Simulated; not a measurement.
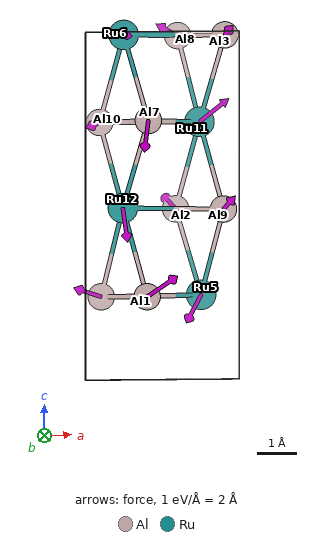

Starting geometry of solid Al2Ru (built on the Ag2S-36 type type) with the computed forces as purple arrows. A ball-and-stick model of the cell of the calculation, reduced to other axes, seen along the b axis. Lengths and directions refer to the drawn axes.

Case: shaken.

Theory: DFT, PBEsol, plane waves, PAW. Settings: plane-wave cutoff 420 eV; k-point mesh 4 × 4 × 2; occupations fermi dirac; smearing width 0.05 eV; no spin polarisation; cell and atoms relaxed; force threshold 0.01 eV/Å; at most 120 steps.

### Is this structure relaxed? If not, where do the atoms go?

It isn't relaxed: the largest force vector, on an Al atom, is 0.65 eV/Å. The atoms end up moving mostly along the starting forces (cosine between the two patterns 0.87). An Al atom moves most relative to the cell: 0.057 Å along [3 2 1]. By element the largest moves are Al 0.057 Å, Ru 0.047 Å. Cell: a 4.471 → 4.419 Å (−1.2 %), b 4.745 → 4.752 Å (+0.1 %), c 8.961 → 8.837 Å (−1.4 %), α 89.7° → 90.0°, β 89.4° → 90.0°, γ 62.1° → 62.3°. Volume −2.2 %. Some distances before and after: Al–Ru 2.684 → 2.582 Å, Al–Al 2.780 → 2.691 Å, Al–Al 2.617 → 2.691 Å, Al–Ru 2.652 → 2.582 Å. The space group (tolerance 0.01 Å) goes from P1 (No. 1) to I4/mmm (No. 139). Over 4 accepted moves (5 points after the start) the energy falls by 14.1 meV per atom. The largest force component goes from 0.56 to 0.00046 eV/Å. Pressure: −3.48 GPa at the start and −0.01 GPa at the end. The SCF was repeated once at an unchanged geometry on a basis and grid sized afresh for the cell, which shifted the energy by 0.1 meV per atom at most.

The PBEsol relaxation behind this (12 atoms in its input) took 11 s of wall time on one NVIDIA H100 GPU, with 2 threads of AMD EPYC 7R13 (Zen 3). The host was shared with other jobs. The program was a development build.
